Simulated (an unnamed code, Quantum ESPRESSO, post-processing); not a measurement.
# Thickness dependence of honeycomb AlN, part 5 of 7

Wanted: polarisability and band edges of honeycomb AlN, layer by layer.

Quantum ESPRESSO 7.5; plane-wave DFT, PBE, PseudoDojo norm-conserving pseudopotentials; geometry by the unnamed code with PAW datasets.

So far. Step 7 (Band structure, 1 layer: no field): Along this path the valence top lies at K and the conduction bottom at Γ. Step 13 (Electrostatic potential, 2 layers): The slope in the vacuum is 0.100 eV/Å for an applied 0.10 V/Å, as it should be.

### 14. Bands along a path, 2 layers: no field

File n2.f0.bands.in:

```
&control
  prefix = 'n2.f0.bands'
  outdir = './out'
  pseudo_dir = './pseudo'
  calculation = 'bands'
  tefield = .true.
  dipfield = .true.
/
&system
  ibrav = 0
  nat = 4
  ntyp = 2
  ecutwfc = 72
  ecutrho = 288
  occupations = 'smearing'
  smearing = 'fd'
  degauss = 0.004
  edir = 3
  emaxpos = 0.97
  eopreg = 0.04
  eamp = 0.0
  nbnd = 12
/
&electrons
  conv_thr = 1e-07
  mixing_beta = 0.4
  electron_maxstep = 120
  mixing_mode = 'local-TF'
/
ATOMIC_SPECIES
  N   14.0070  N.dojo-sr-pbe-0.4.1-standard.upf
  Al  26.9815  Al.dojo-sr-pbe-0.4.1-standard.upf
CELL_PARAMETERS angstrom
  3.19202273148911 0.00000000000000 0.00000000000000
  -1.59601136574455 2.76437277492696 0.00000000000000
  0.00000000000000 0.00000000000000 20.30000000000000
ATOMIC_POSITIONS crystal
  N   0.666666666667 0.333333333333 0.444650160394
  Al  0.333333333333 0.666666666667 0.450400038191
  N   0.333333333333 0.666666666667 0.555348877579
  Al  0.666666666667 0.333333333333 0.549600923836
K_POINTS crystal_b
4
  0.0000000000 0.0000000000 0.0000000000 12
  0.5000000000 0.0000000000 0.0000000000 12
  0.3333333333 0.3333333333 0.0000000000 12
  0.0000000000 0.0000000000 0.0000000000 1
```

Command:

```
$ cp -r out/n2.f0.save out/n2.f0.bands.save
$ cp out/n2.f0.xml out/n2.f0.bands.xml
$ OMP_NUM_THREADS=1 mpirun -n 4 pw.x -nk 4 -in n2.f0.bands.in > n2.f0.bands.out
```

The log of the run:

```text
[banner, memory and clock lines left out]
Program PWSCF v.7.5 starts

          URL

     Presently no symmetry can be used with electric field

     Atomic positions and unit cell read from directory:
     ./out/n2.f0.bands.save/

     G-vector sticks info

     bravais-lattice index     =            0
     lattice parameter (alat)  =       6.0320  a.u.
     unit-cell volume          =    1208.8021 (a.u.)^3
     number of atoms/cell      =            4
     number of atomic types    =            2
     number of electrons       =        16.00
     number of Kohn-Sham states=           12
     kinetic-energy cutoff     =      72.0000  Ry
     charge density cutoff     =     288.0000  Ry
     Exchange-correlation= PBE
                           (   1   4   3   4   0   0   0)

     celldm(1)=   6.032049  celldm(2)=   0.000000  celldm(3)=   0.000000
     celldm(4)=   0.000000  celldm(5)=   0.000000  celldm(6)=   0.000000

     crystal axes: (cart. coord. in units of alat)
               a(1) = (   1.000000   0.000000   0.000000 )
               a(2) = (  -0.500000   0.866025   0.000000 )
               a(3) = (   0.000000   0.000000   6.359604 )

     reciprocal axes: (cart. coord. in units 2 pi/alat)
               b(1) = (  1.000000  0.577350 -0.000000 )
               b(2) = (  0.000000  1.154701  0.000000 )
               b(3) = (  0.000000 -0.000000  0.157242 )

     PseudoPot. # 1 for N  read from file:
     ./pseudo/N.dojo-sr-pbe-0.4.1-standard.upf
     Pseudo is Norm-conserving + core correction, Zval =  5.0
     Generated using ONCVPSP code by D. R. Hamann
     Using radial grid of 1058 points,  4 beta functions with:
                l(1) =   0
                l(2) =   0
                l(3) =   1
                l(4) =   1

     PseudoPot. # 2 for Al read from file:
     ./pseudo/Al.dojo-sr-pbe-0.4.1-standard.upf
     Pseudo is Norm-conserving + core correction, Zval =  3.0
     Generated using ONCVPSP code by D. R. Hamann
     Using radial grid of 1876 points,  6 beta functions with:
                l(1) =   0
                l(2) =   0
                l(3) =   1
                l(4) =   1
                l(5) =   2
                l(6) =   2

     atomic species   valence    mass     pseudopotential
     N                 5.00    14.00700     N ( 1.00)
     Al                3.00    26.98150     Al( 1.00)

     No symmetry found

   Cartesian axes

     site n.     atom                  positions (alat units)
         1        N      tau(   1) = (   0.5000000   0.2886751   2.8277989  )
         2        Al     tau(   2) = (  -0.0000000   0.5773503   2.8643658  )
         3        N      tau(   3) = (  -0.0000000   0.5773503   3.5317989  )
         4        Al     tau(   4) = (   0.5000000   0.2886751   3.4952441  )

     number of k points=    37  Fermi-Dirac smearing, width (Ry)=  0.0040
                       cart. coord. in units 2pi/alat
        k(    1) = (   0.0000000   0.0000000   0.0000000), wk =   0.0540541
        k(    2) = (   0.0416667   0.0240563   0.0000000), wk =   0.0540541
        k(    3) = (   0.0833333   0.0481125   0.0000000), wk =   0.0540541
        k(    4) = (   0.1250000   0.0721688   0.0000000), wk =   0.0540541
        k(    5) = (   0.1666667   0.0962250   0.0000000), wk =   0.0540541
        k(    6) = (   0.2083333   0.1202813   0.0000000), wk =   0.0540541
        k(    7) = (   0.2500000   0.1443376   0.0000000), wk =   0.0540541
        k(    8) = (   0.2916667   0.1683938   0.0000000), wk =   0.0540541
        k(    9) = (   0.3333333   0.1924501   0.0000000), wk =   0.0540541
        k(   10) = (   0.3750000   0.2165064   0.0000000), wk =   0.0540541
        k(   11) = (   0.4166667   0.2405626   0.0000000), wk =   0.0540541
        k(   12) = (   0.4583333   0.2646189   0.0000000), wk =   0.0540541
        k(   13) = (   0.5000000   0.2886751   0.0000000), wk =   0.0540541
        k(   14) = (   0.4861111   0.3127314   0.0000000), wk =   0.0540541
        k(   15) = (   0.4722222   0.3367877   0.0000000), wk =   0.0540541
        k(   16) = (   0.4583333   0.3608439   0.0000000), wk =   0.0540541
        k(   17) = (   0.4444444   0.3849002   0.0000000), wk =   0.0540541
        k(   18) = (   0.4305556   0.4089564   0.0000000), wk =   0.0540541
        k(   19) = (   0.4166667   0.4330127   0.0000000), wk =   0.0540541
        k(   20) = (   0.4027778   0.4570690   0.0000000), wk =   0.0540541
        k(   21) = (   0.3888889   0.4811252   0.0000000), wk =   0.0540541
        k(   22) = (   0.3750000   0.5051815   0.0000000), wk =   0.0540541
        k(   23) = (   0.3611111   0.5292377   0.0000000), wk =   0.0540541
        k(   24) = (   0.3472222   0.5532940   0.0000000), wk =   0.0540541
        k(   25) = (   0.3333333   0.5773503   0.0000000), wk =   0.0540541
        k(   26) = (   0.3055556   0.5292377   0.0000000), wk =   0.0540541
        k(   27) = (   0.2777778   0.4811252   0.0000000), wk =   0.0540541
        k(   28) = (   0.2500000   0.4330127   0.0000000), wk =   0.0540541
        k(   29) = (   0.2222222   0.3849002   0.0000000), wk =   0.0540541
        k(   30) = (   0.1944444   0.3367877   0.0000000), wk =   0.0540541
        k(   31) = (   0.1666667   0.2886751   0.0000000), wk =   0.0540541
        k(   32) = (   0.1388889   0.2405626   0.0000000), wk =   0.0540541
        k(   33) = (   0.1111111   0.1924501   0.0000000), wk =   0.0540541
        k(   34) = (   0.0833333   0.1443376   0.0000000), wk =   0.0540541
        k(   35) = (   0.0555556   0.0962250   0.0000000), wk =   0.0540541
        k(   36) = (   0.0277778   0.0481125   0.0000000), wk =   0.0540541
        k(   37) = (   0.0000000   0.0000000   0.0000000), wk =   0.0540541

     Dense  grid:    99747 G-vectors     FFT dimensions: (  36,  36, 216)

     The potential is recalculated from file :
     ./out/n2.f0.bands.save/charge-density

     Adding external electric field

     Computed dipole along edir(3) :
        Dipole                0.0000 Ry au,          0.0001 Debye
        Dipole field          0.0000 Ry au,

        Potential amp.       -0.0000 Ry
        Total length         36.8270 bohr

     Starting wfcs are   16 randomized atomic wfcs

     Band Structure Calculation
     Davidson diagonalization with overlap

     ethr =  6.25E-10,  avg # of iterations = 58.8

     End of band structure calculation

          k = 0.0000 0.0000 0.0000 ( 12505 PWs)   bands (ev):

   -17.5787 -15.6972  -6.5716  -4.0406  -4.0406  -3.5398  -3.3503  -3.3503
     0.9581   2.2790   2.9214   3.6961

          k = 0.0417 0.0241 0.0000 ( 12451 PWs)   bands (ev):

   -17.5582 -15.6846  -6.5529  -4.2338  -4.0654  -3.4552  -3.3943  -3.3534
     1.0354   2.2961   2.9615   3.7359

          k = 0.0833 0.0481 0.0000 ( 12440 PWs)   bands (ev):

   -17.4972 -15.6474  -6.4981  -4.6120  -4.1352  -3.7004  -3.3647  -3.1964
     1.2437   2.3456   3.0802   3.8300

          k = 0.1250 0.0722 0.0000 ( 12426 PWs)   bands (ev):

   -17.3970 -15.5882  -6.4127  -5.0614  -4.2389  -4.0543  -3.3876  -3.0167
     1.5347   2.4224   3.2722   3.9559

          k = 0.1667 0.0962 0.0000 ( 12434 PWs)   bands (ev):

   -17.2602 -15.5111  -6.3109  -5.5474  -4.4470  -4.3637  -3.4238  -2.8742
     1.8670   2.5178   3.5294   4.1027

          k = 0.2083 0.1203 0.0000 ( 12432 PWs)   bands (ev):

   -17.0903 -15.4222  -6.2508  -6.0173  -4.8132  -4.4979  -3.4716  -2.7717
     2.2122   2.6214   3.8349   4.1801

          k = 0.2500 0.1443 0.0000 ( 12462 PWs)   bands (ev):

   -16.8926 -15.3297  -6.5869  -6.1658  -5.0577  -4.6317  -3.5270  -2.7128
     2.5134   2.7500   3.9868   4.2853

          k = 0.2917 0.1684 0.0000 ( 12470 PWs)   bands (ev):

   -16.6741 -15.2436  -7.0438  -6.3271  -5.0843  -4.7569  -3.5850  -2.7024
     2.5917   3.0268   3.8841   4.6849

          k = 0.3333 0.1925 0.0000 ( 12490 PWs)   bands (ev):

   -16.4446 -15.1750  -7.4553  -6.5931  -4.9364  -4.8672  -3.6404  -2.7441
     2.4922   3.3626   3.8933   5.1398

          k = 0.3750 0.2165 0.0000 ( 12486 PWs)   bands (ev):

   -16.2176 -15.1340  -7.7959  -6.8680  -4.9577  -4.7112  -3.6886  -2.8362
     2.3226   3.6679   4.0392   5.4868

          k = 0.4167 0.2406 0.0000 ( 12490 PWs)   bands (ev):

   -16.0125 -15.1255  -8.0489  -7.0956  -5.0248  -4.4693  -3.7258  -2.9659
     2.1596   3.9102   4.2680   5.3876

          k = 0.4583 0.2646 0.0000 ( 12482 PWs)   bands (ev):

   -15.8591 -15.1410  -8.2040  -7.2444  -5.0660  -4.2658  -3.7492  -3.0973
     2.0479   4.0690   4.5238   5.1578

          k = 0.5000 0.2887 0.0000 ( 12474 PWs)   bands (ev):

   -15.7992 -15.1530  -8.2562  -7.2961  -5.0799  -4.1796  -3.7572  -3.1588
     2.0087   4.1243   4.6979   4.9918

          k = 0.4861 0.3127 0.0000 ( 12478 PWs)   bands (ev):

   -15.7948 -15.1526  -8.2483  -7.2903  -5.1159  -4.1828  -3.7746  -3.1499
     2.0383   4.1498   4.7106   5.0054

          k = 0.4722 0.3368 0.0000 ( 12472 PWs)   bands (ev):

   -15.7818 -15.1515  -8.2248  -7.2729  -5.2189  -4.1985  -3.8187  -3.1264
     2.1250   4.2203   4.7520   5.0454

          k = 0.4583 0.3608 0.0000 ( 12478 PWs)   bands (ev):

   -15.7602 -15.1501  -8.1859  -7.2446  -5.3760  -4.2463  -3.8644  -3.0960
     2.2623   4.3174   4.8332   5.1093

          k = 0.4444 0.3849 0.0000 ( 12490 PWs)   bands (ev):

   -15.7306 -15.1492  -8.1319  -7.2063  -5.5717  -4.3479  -3.8814  -3.0669
     2.4414   4.4149   4.9696   5.1917

          k = 0.4306 0.4090 0.0000 ( 12470 PWs)   bands (ev):

   -15.6935 -15.1496  -8.0633  -7.1593  -5.7911  -4.5000  -3.8634  -3.0453
     2.6520   4.4941   5.1666   5.2806

          k = 0.4167 0.4330 0.0000 ( 12500 PWs)   bands (ev):

   -15.6496 -15.1526  -7.9810  -7.1060  -6.0214  -4.6821  -3.8203  -3.0354
     2.8842   4.5528   5.3472   5.4112

          k = 0.4028 0.4571 0.0000 ( 12498 PWs)   bands (ev):

   -15.6000 -15.1595  -7.8862  -7.0496  -6.2511  -4.8753  -3.7602  -3.0398
     3.1297   4.5945   5.3233   5.6838

          k = 0.3889 0.4811 0.0000 ( 12476 PWs)   bands (ev):

   -15.5456 -15.1720  -7.7809  -6.9952  -6.4703  -5.0637  -3.6876  -3.0603
     3.3821   4.6202   5.1693   5.9150

          k = 0.3750 0.5052 0.0000 ( 12476 PWs)   bands (ev):

   -15.4878 -15.1916  -7.6688  -6.9496  -6.6686  -5.2323  -3.6052  -3.0982
     3.6368   4.6272   4.9588   5.9807

          k = 0.3611 0.5292 0.0000 ( 12478 PWs)   bands (ev):

   -15.4282 -15.2202  -7.5581  -6.9220  -6.8327  -5.3659  -3.5153  -3.1541
     3.8901   4.6112   4.7484   6.0491

          k = 0.3472 0.5533 0.0000 ( 12462 PWs)   bands (ev):

   -15.3683 -15.2592  -7.4686  -6.9389  -6.9209  -5.4508  -3.4196  -3.2283
     4.1336   4.5643   4.5676   6.0971

          k = 0.3333 0.5774 0.0000 ( 12462 PWs)   bands (ev):

   -15.3100 -15.3098  -7.4346  -6.9501  -6.9500  -5.4791  -3.3203  -3.3202
     4.2854   4.4926   4.4931   6.1143

          k = 0.3056 0.5292 0.0000 ( 12458 PWs)   bands (ev):

   -15.4498 -15.2055  -7.4890  -7.0707  -6.7261  -5.3824  -3.5526  -3.1185
     4.0861   4.2541   4.8944   6.0505

          k = 0.2778 0.4811 0.0000 ( 12462 PWs)   bands (ev):

   -15.6409 -15.1297  -7.4922  -7.1891  -6.3924  -5.1525  -3.8335  -2.9278
     3.9174   3.9374   5.1198   6.0298

          k = 0.2500 0.4330 0.0000 ( 12500 PWs)   bands (ev):

   -15.8757 -15.0943  -7.3743  -7.2275  -6.0429  -4.8610  -4.1335  -2.7676
     3.6080   3.8088   4.8595   6.3546

          k = 0.2222 0.3849 0.0000 ( 12468 PWs)   bands (ev):

   -16.1398 -15.1049  -7.1498  -7.1385  -5.7260  -4.5511  -4.4063  -2.6552
     3.3134   3.6976   4.4651   5.9197

          k = 0.1944 0.3368 0.0000 ( 12480 PWs)   bands (ev):

   -16.4160 -15.1583  -6.9478  -6.8118  -5.5131  -4.5690  -4.2513  -2.6022
     3.0730   3.4338   4.2617   5.2634

          k = 0.1667 0.2887 0.0000 ( 12474 PWs)   bands (ev):

   -16.6871 -15.2445  -6.6309  -6.4556  -5.4532  -4.5328  -3.9828  -2.6108
     2.8826   3.0076   4.2910   4.6921

          k = 0.1389 0.2406 0.0000 ( 12460 PWs)   bands (ev):

   -16.9385 -15.3489  -6.2296  -6.2200  -5.3412  -4.3675  -3.7603  -2.6749
     2.5483   2.7260   4.1347   4.4567

          k = 0.1111 0.1925 0.0000 ( 12446 PWs)   bands (ev):

   -17.1584 -15.4566  -6.2506  -5.7432  -4.9810  -4.1793  -3.5913  -2.7856
     2.1045   2.5883   3.7260   4.2819

          k = 0.0833 0.1443 0.0000 ( 12418 PWs)   bands (ev):

   -17.3378 -15.5542  -6.3655  -5.2339  -4.5385  -3.9876  -3.4755  -2.9372
     1.6913   2.4661   3.3859   4.0409

          k = 0.0556 0.0962 0.0000 ( 12415 PWs)   bands (ev):

   -17.4703 -15.6313  -6.4745  -4.7306  -4.2146  -3.7385  -3.4063  -3.1301
     1.3279   2.3669   3.1323   3.8668

          k = 0.0278 0.0481 0.0000 ( 12437 PWs)   bands (ev):

   -17.5514 -15.6804  -6.5467  -4.2837  -4.0763  -3.4665  -3.3981  -3.3362
     1.0602   2.3018   2.9749   3.7492

          k = 0.0000 0.0000 0.0000 ( 12505 PWs)   bands (ev):

   -17.5787 -15.6972  -6.5716  -4.0406  -4.0406  -3.5398  -3.3503  -3.3503
     0.9581   2.2790   2.9214   3.6961

     XML data file, pseudopotentials, collected wavefunctions

```

Read from the output:

- dipole along the normal: 2.08e-5 e·Å
- valence top, on the run's zero: -2.602 eV
- conduction bottom, on the run's zero: 0.9581 eV
- gap by band count: 3.560 eV

Band numbers count within the set of bands kept for display. The electronic bands at the labelled points (eV, zero at the highest filled level of the SCF mesh; v1 is the highest filled band, c1 the lowest empty one):

```tsv
point	v4	v3	v2	v1	c1	c2	c3	c4
Γ	-1.43	-0.93	-0.74	-0.74	3.57	4.89	5.53	6.31
M	-2.47	-1.57	-1.15	-0.55	4.62	6.74	7.31	7.60
K	-4.34	-2.87	-0.71	-0.71	6.90	7.10	7.10	8.73
Γ	-1.43	-0.93	-0.74	-0.74	3.57	4.89	5.53	6.31
```

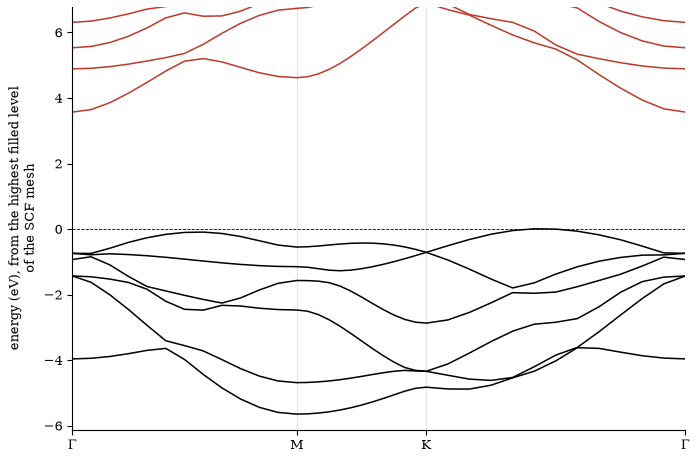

Electronic bands along the path; lines of filled and empty bands in two colours.

Along this path the valence top lies between K and Γ and the conduction bottom at Γ.

### 15. Polarisability from the dipole between 0 and 0.1 V/A, 2 layers

This step gave:

```
polarisability a cell      : 3.031 Å³
sheet polarisability 4πα/A : 4.317 Å
```

Table of change of the potential energy, second field less first by z:

```tsv
z (Å)	change of the potential energy, second field less first (eV)
0	-0.399
2	-0.598
4	-0.398
6	-0.199
8	-0.0351
10	-0.00325
12	0.0257
14	0.171
16	0.370
18	0.570
20	0.162
```

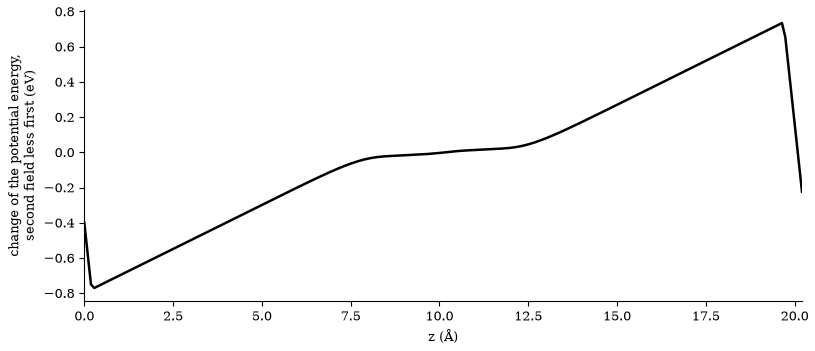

Change of the potential energy, second field less first against z.

(Part 5 of 7 ends here.)

[Logs are printed without paths, hosts, clocks, repeated set-up lines and the standing remarks that a program may print on its own settings, such as how far it seeks lower states.]

[Hosts, paths, dates, database ids (printed as entryN), source tags and the programs' standing remarks are cut or masked in the printed files.]

[Maps of the electrostatic potential energy from the unnamed code leave out the sawtooth potential of an applied field or a dipole correction, so their vacuum need not be flat; planar profiles and work functions include it.]
